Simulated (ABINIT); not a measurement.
# TiSi2: single-point calculation

System: TiSi2 (P1, 3 atoms in the cell).
Method: Kohn-Sham DFT of a periodic cell, PBE, JTH PAW PBE v2.0, no spin polarisation (ABINIT 10.8.3).

The structure was built on a prototype by a generator; it need not be a known phase.

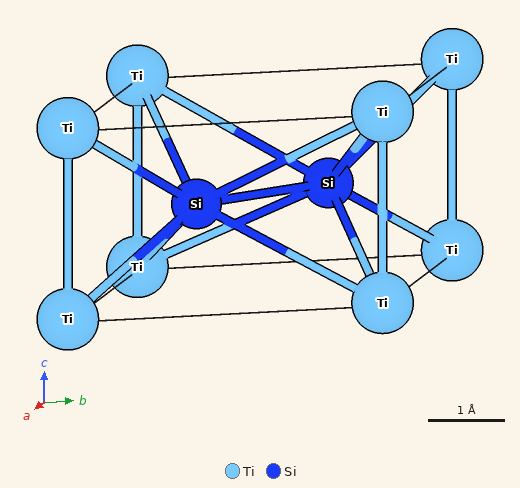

**Figure 1.** The structure (ball-and-stick view of the cell of the calculation, seen slightly off an axis). An atom can appear more than once, as a periodic image. Near neighbours in the periodic cell (some may lie outside the picture): Ti has 12 Si at 2.76 to 2.91 Å and 2 Ti at 2.56 Å; Si has 5 Si at 2.48 to 2.56 Å and 6 Ti at 2.76 to 2.91 Å.

**Input file**
```
pp_dirpath "./"
pseudos "Ti.GGA_PBE-JTH.xml, Si.GGA_PBE-JTH.xml"

acell 4.37464 4.3746405435 2.56101 Angstrom
rprim
     1.0000000000     0.0000000000     0.0000000000
    -0.4999999379     0.8660254396     0.0000000000
     0.0000000000     0.0000000000     1.0000000000
ntypat 2
znucl 22 14
natom 3
typat 1 2 2
xcart
     0.0055011098    -0.0109451210     0.0428508193
    -0.0139507270     2.5696976940     1.2531636572
     2.1808608440     1.2565824754     1.2792168120 Angstrom
chkprim 0
chksymtnons 0
tolsym 1.0e-6

ecut 15.0
pawecutdg 30.0
pawxcdev 0

kptopt 1
ngkpt 7 7 10
nshiftk 1
shiftk 0.0 0.0 0.0

ixc 11

nband 14
occopt 3
tsmear 0.00183747

nstep 100
tolvrs 1.0e-9

iomode 3
prtwf 0
prtden 0
prteig 0
prtebands 0
enunit 1
```

Hardware: 1 thread of Arm Neoverse V1, 24 GiB of memory available, shared host.

Run as:
```bash
abinit run.abi > log 2>&1
```

**Output**
```
.Version 10.8.3 of ABINIT
 Symmetries : space group P1 (#  1); Bravais aP (primitive triclinic)
================================================================================
 Values of the parameters that define the memory need of the present run
     intxc =       0    ionmov =       0      iscf =      17    lmnmax =      18
     lnmax =       6     mgfft =      30  mpssoang =       3    mqgrid =    3001
     natom =       3  nloc_mem =       2    nspden =       1   nspinor =       1
    nsppol =       1      nsym =       1    n1xccc =       1    ntypat =       2
    occopt =       3   xclevel =       2
       mpw =         808          nfft =       16200          nkpt =         246
 PAW method is used; the additional fine FFT grid is defined by:
   mgfftf=        45    nfftf =     48600
================================================================================
================================================================================

--------------------------------------------------------------------------------
------------- Echo of variables that govern the present computation ------------
--------------------------------------------------------------------------------
 -outvars: echo values of preprocessed input variables --------
            acell      8.2668714994E+00  8.2668725265E+00  4.8396075057E+00 Bohr
              amu      4.78800000E+01  2.80855000E+01
          chkprim           0
      chksymtnons           0
             ecut      1.50000000E+01 Hartree
           enunit           1
                       outvar_i_n : Printing only first  50 k-points.
              ixc          11
                       outvar_i_n : Printing only first  50 k-points.
         kptrlatt        7    0    0      0    7    0      0    0   10
          kptrlen      4.83960751E+01
            natom           3
            nband          14
            ngfft          30      30      18
          ngfftdg          45      45      24
             nkpt         246
            nstep         100
             nsym           1
           ntypat           2
                       prtocc : prtvol=0, do not print more k-points.
           occopt           3
        pawecutdg      3.00000000E+01 Hartree
         pawxcdev           0
           prtden           0
        prtebands           0
           prteig           0
            prtwf           0
            rprim      1.0000000000E+00  0.0000000000E+00  0.0000000000E+00
                      -4.9999993790E-01  8.6602543960E-01  0.0000000000E+00
                       0.0000000000E+00  0.0000000000E+00  1.0000000000E+00
          spgroup           1
           tolsym      1.00000000E-06
           tolvrs      1.00000000E-09
           tsmear      1.83747000E-03 Hartree
            typat      1  2  2
           useylm           1
                       outvars : Printing only first  50 k-points.
           xangst      5.5011098000E-03 -1.0945121000E-02  4.2850819300E-02
                      -1.3950727000E-02  2.5696976940E+00  1.2531636572E+00
                       2.1808608440E+00  1.2565824754E+00  1.2792168120E+00
            xcart      1.0395590911E-02 -2.0683281105E-02  8.0976312748E-02
                      -2.6363053287E-02  4.8560248680E+00  2.3681361030E+00
                       4.1212297139E+00  2.3745967331E+00  2.4173694303E+00
             xred     -1.8700000674E-04 -2.8890000134E-03  1.6731999992E-02
                       3.3595100002E-01  6.7828000004E-01  4.8932399998E-01
                       6.6436300000E-01  3.3167900001E-01  4.9949700001E-01
            znucl       22.00000   14.00000

================================================================================

 chkinp: Checking input parameters for consistency.

================================================================================
== DATASET  1 ==================================================================

--- !DatasetInfo
iteration_state: {dtset: 1, }
dimensions: {natom: 3, nkpt: 246, mband: 14, nsppol: 1, nspinor: 1, nspden: 1, mpw: 808, }
cutoff_energies: {ecut:  15.0, pawecutdg:  30.0, }
electrons: {nelect:   2.00000000E+01, charge:   0.00000000E+00, occopt:   3.00000000E+00, tsmear:   1.83747000E-03, }
meta: {optdriver: 0, ionmov: 0, optcell: 0, iscf: 17, paral_kgb: 0, }
...

 Exchange-correlation functional for the present dataset will be:
  GGA: Perdew-Burke-Ernzerhof functional - ixc=11
  J.P.Perdew, K.Burke, M.Ernzerhof, PRL 77, 3865 (1996)

 Real(R)+Recip(G) space primitive vectors, cartesian coordinates (Bohr,Bohr^-1):
 R(1)=  8.2668715  0.0000000  0.0000000  G(1)=  0.1209647  0.0698390  0.0000000
 R(2)= -4.1334357  7.1593219  0.0000000  G(2)=  0.0000000  0.1396780  0.0000000
 R(3)=  0.0000000  0.0000000  4.8396075  G(3)=  0.0000000  0.0000000  0.2066283
 Unit cell volume ucvol=  2.8643311E+02 bohr^3
 Angles (23,13,12)=  9.00000000E+01  9.00000000E+01  1.19999996E+02 degrees

 Coarse grid specifications (used for wave-functions):

 getcut: wavevector=  0.0000  0.0000  0.0000  ngfft=  30  30  18
         ecut(hartree)=     15.000   => boxcut(ratio)=   2.08301

 Fine grid specifications (used for densities):

 getcut: wavevector=  0.0000  0.0000  0.0000  ngfft=  45  45  24
         ecut(hartree)=     30.000   => boxcut(ratio)=   2.01129

--- Pseudopotential description ------------------------------------------------
- pspini: atom type   1  psp file is ./Ti.GGA_PBE-JTH.xml
 Pseudopotential format is: paw10
 basis_size (lnmax)=  6 (lmn_size= 18), orbitals=   0   0   1   1   2   2
 Spheres core radius: rc_sph= 2.30802695
 Shapefunction is BESSEL type: shapef(r,l)=aa(1,l)*jl(q(1,l)*r)+aa(2,l)*jl(q(2,l)*r)
 Radius for shape functions =  2.01037111
 Compensation charge density is not taken into account in XC energy/potential

- pspini: atom type   2  psp file is ./Si.GGA_PBE-JTH.xml
 Pseudopotential format is: paw10
 basis_size (lnmax)=  4 (lmn_size=  8), orbitals=   0   0   1   1
 Spheres core radius: rc_sph= 1.90944987
 Shapefunction is BESSEL type: shapef(r,l)=aa(1,l)*jl(q(1,l)*r)+aa(2,l)*jl(q(2,l)*r)
 Radius for shape functions =  1.60149249
 Compensation charge density is not taken into account in XC energy/potential

   6.99201800E+02                                ecore*ucvol(ha*bohr**3)
--------------------------------------------------------------------------------

================================================================================

--- !BeginCycle
iteration_state: {dtset: 1, }
solver: {iscf: 17, nstep: 100, nline: 4, wfoptalg: 10, }
tolerances: {tolvrs: 1.00E-09, }
...

     iter   Etot(hartree)      deltaE(h)  residm     nres2
 ETOT  1  -65.442307723735    -6.544E+01 4.218E+00 6.927E+00
 ETOT  2  -66.660400661793    -1.218E+00 4.177E-01 3.025E+00
 ETOT  3  -66.649310674775     1.109E-02 1.603E-01 1.258E+00
 ETOT  4  -66.647449871854     1.861E-03 7.074E-02 1.361E-01
 ETOT  5  -66.648086961441    -6.371E-04 1.025E-02 1.253E-02
 ETOT  6  -66.648623931080    -5.370E-04 4.592E-03 1.130E-02
 ETOT  7  -66.648850350468    -2.264E-04 3.613E-03 4.614E-04
 ETOT  8  -66.649000591449    -1.502E-04 1.050E-03 2.172E-03
 ETOT  9  -66.649078030394    -7.744E-05 6.663E-04 7.554E-06
 ETOT 10  -66.649128293801    -5.026E-05 1.244E-03 1.963E-04
 ETOT 11  -66.649154207747    -2.591E-05 4.141E-04 6.588E-06
 ETOT 12  -66.649169361090    -1.515E-05 3.009E-04 4.788E-05
 ETOT 13  -66.649178957910    -9.597E-06 1.116E-03 9.522E-06
 ETOT 14  -66.649185206236    -6.248E-06 2.118E-04 1.275E-05
 ETOT 15  -66.649189443250    -4.237E-06 3.642E-04 3.323E-06
 ETOT 16  -66.649192330691    -2.887E-06 1.537E-04 4.139E-06
 ETOT 17  -66.649194349346    -2.019E-06 9.954E-05 1.589E-06
 ETOT 18  -66.649195770851    -1.422E-06 1.154E-04 1.756E-06
 ETOT 19  -66.649196783517    -1.013E-06 4.115E-05 5.422E-07
 ETOT 20  -66.649197510795    -7.273E-07 3.917E-05 7.513E-08
 ETOT 21  -66.649198038050    -5.273E-07 1.749E-05 1.265E-07
 ETOT 22  -66.649198421114    -3.831E-07 1.961E-05 1.022E-08
 ETOT 23  -66.649198700828    -2.797E-07 1.129E-05 7.229E-08
 ETOT 24  -66.649198905884    -2.051E-07 1.095E-05 5.829E-09
 ETOT 25  -66.649199056615    -1.507E-07 7.222E-06 4.632E-08
 ETOT 26  -66.649199167803    -1.112E-07 8.498E-06 4.767E-09
 ETOT 27  -66.649199250017    -8.221E-08 6.293E-06 2.303E-08
 ETOT 28  -66.649199310962    -6.094E-08 8.655E-06 9.777E-10

 At SCF step   28       nres2   =  9.78E-10 < tolvrs=  1.00E-09 =>converged.

 Cartesian components of stress tensor (hartree/bohr^3)
  sigma(1 1)=  4.20994524E-06  sigma(3 2)=  5.82526984E-06
  sigma(2 2)= -5.32569051E-05  sigma(3 1)= -3.14196726E-06
  sigma(3 3)=  1.78629889E-05  sigma(2 1)= -1.06641294E-06

--- !ResultsGS
iteration_state: {dtset: 1, }
comment   : Summary of ground state results
lattice_vectors:
- [  8.2668715,   0.0000000,   0.0000000, ]
- [ -4.1334357,   7.1593219,   0.0000000, ]
- [  0.0000000,   0.0000000,   4.8396075, ]
lattice_lengths: [   8.26687,    8.26687,    4.83961, ]
lattice_angles: [ 90.000,  90.000, 120.000, ] # degrees, (23, 13, 12)
lattice_volume:   2.8643311E+02
convergence: {deltae: -6.094E-08, res2:  9.777E-10, residm:  8.655E-06, diffor: null, }
etotal    :  -6.66491993E+01
entropy   :   0.00000000E+00
fermie    :   3.60496217E-01
cartesian_stress_tensor: # hartree/bohr^3
- [  4.20994524E-06,  -1.06641294E-06,  -3.14196726E-06, ]
- [ -1.06641294E-06,  -5.32569051E-05,   5.82526984E-06, ]
- [ -3.14196726E-06,   5.82526984E-06,   1.78629889E-05, ]
pressure_GPa:   3.0582E-01
xred      :
- [ -1.8700E-04,  -2.8890E-03,   1.6732E-02, Ti]
- [  3.3595E-01,   6.7828E-01,   4.8932E-01, Si]
- [  6.6436E-01,   3.3168E-01,   4.9950E-01, Si]
cartesian_forces: # hartree/bohr
- [ -1.26025239E-03,   1.73682359E-03,  -2.43475375E-03, ]
- [  1.48587891E-03,  -6.87250394E-03,   2.18803112E-03, ]
- [ -2.25626521E-04,   5.13568034E-03,   2.46722632E-04, ]
force_length_stats: {min:   3.24543034E-03, max:   7.36387307E-03, mean:   5.25195163E-03, }
...

 Integrated electronic density in atomic spheres:
 ------------------------------------------------
 Atom  Sphere_radius  Integrated_density
    1        2.30803         10.29982277
    2        1.90945          1.52029051
    3        1.90945          1.51615730

================================================================================

 ----iterations are completed or convergence reached----

 Mean square residual over all n,k,spin=   19.278E-09; max=  86.555E-07
 reduced coordinates (array xred) for    3 atoms
      -0.000187000007     -0.002889000013      0.016731999992
       0.335951000024      0.678280000040      0.489323999984
       0.664363000000      0.331679000006      0.499497000012
 rms dE/dt=  2.4292E-02; max dE/dt=  5.5334E-02; dE/dt below (all hartree)
    1       0.010470828021     -0.017653405596      0.011905330333
    2      -0.012231086554      0.055334498916     -0.010467134010
    3       0.001917708914     -0.037710355678     -0.001071962892

 cartesian coordinates (angstrom) at end:
    1      0.00550110980000    -0.01094512100000     0.04285081930000
    2     -0.01395072700000     2.56969769400000     1.25316365720000
    3      2.18086084400000     1.25658247540000     1.27921681200000

 cartesian forces (hartree/bohr) at end:
    1     -0.00126025238955     0.00173682359103    -0.00243475374990
    2      0.00148587891024    -0.00687250393542     0.00218803111776
    3     -0.00022562652069     0.00513568034439     0.00024672263214
 frms,max,avg= 3.1841000E-03 6.8725039E-03  -6.349E-06 -2.303E-06 -2.522E-05 h/b

 cartesian forces (eV/Angstrom) at end:
    1     -0.06480478345643     0.08931105995292    -0.12520007170068
    2      0.07640696563568    -0.35339836133815     0.11251308385429
    3     -0.01160218217925     0.26408730138523     0.01268698784639
 frms,max,avg= 1.6373301E-01 3.5339836E-01  -3.265E-04 -1.184E-04 -1.297E-03 e/A
 length scales=  8.266871499441  8.266872526507  4.839607505711 bohr
              =  4.374640000000  4.374640543500  2.561010000000 angstroms
 Fermi (or HOMO) energy (eV) =   9.80960   Average Vxc (eV)= -11.54091
 Eigenvalues (   eV  ) for nkpt= 246  k points:
 kpt#   1, nband= 14, wtk=  0.00204, kpt=  0.0000  0.0000  0.0000 (reduced coord)
 -46.90372  -23.22683  -23.22504  -22.58279   -3.40962    4.43794    4.64329    4.71662
   8.14221    8.68496    8.98789   12.66334   12.68983   13.14528
 prteigrs : prtvol=0 or 1, do not print more k-points.

--- !EnergyTerms
iteration_state     : {dtset: 1, }
comment             : Components of total free energy in Hartree
kinetic             :  1.10323130451430E+01
hartree             :  1.62004175887140E+01
xc                  : -8.13373317126895E+00
Ewald energy        : -4.83025486882252E+01
psp_core            :  2.44106485808422E+00
local_psp           : -4.33143963324621E+01
PAW spherical_terms :  3.42829296482143E+00
internal            : -6.66485897351936E+01
'-kT*entropy'       : -6.06687811773372E-04
total_energy        : -6.66491964230053E+01
total_energy_eV     : -1.81361702685065E+03
...

--- !EnergyTermsDC
iteration_state     : {dtset: 1, }
comment             : '"Double-counting" decomposition of free energy'
band_energy         : -6.30314714747410E+00
Ewald energy        : -4.83025486882252E+01
psp_core            :  2.44106485808422E+00
xc_dc               : -1.71525025409689E+01
PAW spherical_terms :  2.66854089543390E+00
internal            : -6.66485926231500E+01
'-kT*entropy'       : -6.06687811773372E-04
total_energy_dc     : -6.66491993109618E+01
total_energy_dc_eV  : -1.81361710543595E+03
...

--- !EnergyTermsWithPAWCore
iteration_state     : {dtset: 1, }
comment             : 'Components of total free energy, including PAW core contributions'
Total energy        : -1.43390755758098E+03
Total energy DC     : -1.43390756046893E+03
Total energy (eV)   : -3.90186123903672E+04
Total energy DC (eV): -3.90186124689525E+04
...

 Cartesian components of stress tensor (hartree/bohr^3)
  sigma(1 1)=  4.20994524E-06  sigma(3 2)=  5.82526984E-06
  sigma(2 2)= -5.32569051E-05  sigma(3 1)= -3.14196726E-06
  sigma(3 3)=  1.78629889E-05  sigma(2 1)= -1.06641294E-06

-Cartesian components of stress tensor (GPa)         [Pressure=  3.0582E-01 GPa]
- sigma(1 1)=  1.23860865E-01  sigma(3 2)=  1.71385356E-01
- sigma(2 2)= -1.56687224E+00  sigma(3 1)= -9.24398681E-02
- sigma(3 3)=  5.25547278E-01  sigma(2 1)= -3.13749520E-02

== END DATASET(S) ==============================================================
================================================================================

 -outvars: echo values of variables after computation  --------
            acell      8.2668714994E+00  8.2668725265E+00  4.8396075057E+00 Bohr
           etotal     -6.6649199311E+01
            fcart     -1.2602523895E-03  1.7368235910E-03 -2.4347537499E-03
                       1.4858789102E-03 -6.8725039354E-03  2.1880311178E-03
                      -2.2562652069E-04  5.1356803444E-03  2.4672263214E-04
            rprim      1.0000000000E+00  0.0000000000E+00  0.0000000000E+00
                      -4.9999993790E-01  8.6602543960E-01  0.0000000000E+00
                       0.0000000000E+00  0.0000000000E+00  1.0000000000E+00
           strten      4.2099452415E-06 -5.3256905059E-05  1.7862988894E-05
                       5.8252698442E-06 -3.1419672556E-06 -1.0664129416E-06
           xangst      5.5011098000E-03 -1.0945121000E-02  4.2850819300E-02
                      -1.3950727000E-02  2.5696976940E+00  1.2531636572E+00
                       2.1808608440E+00  1.2565824754E+00  1.2792168120E+00
             xred     -1.8700000674E-04 -2.8890000134E-03  1.6731999992E-02
                       3.3595100002E-01  6.7828000004E-01  4.8932399998E-01
                       6.6436300000E-01  3.3167900001E-01  4.9949700001E-01
 Calculation completed.
```

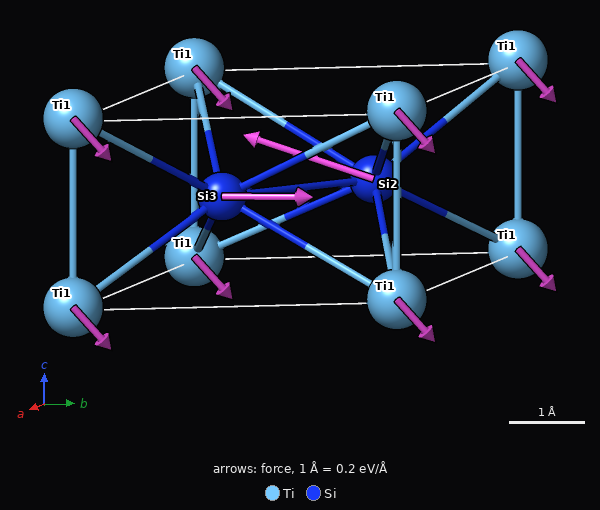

**Figure 2.** Forces on the atoms as pink arrows (ball-and-stick view of the cell of the calculation, seen slightly off an axis; atoms are numbered from 1 in the order of the input). The largest act on Si2 (0.38 eV/Å); Si3 (0.26 eV/Å); Ti1 (0.17 eV/Å). The geometry is not a stationary point of this energy.

**Results in brief**

- outcome: converged
- space group (tolerance 0.01 Å): P1 (1)
- electrons treated: 20
- free energy: −1813.6171 eV
- gap on the k-point mesh: none (metallic)
- pressure: 0.31 GPa
- largest force (length of the vector): 0.379 eV/Å
- wall time: 3.3 min
- peak memory: 0.18 GiB
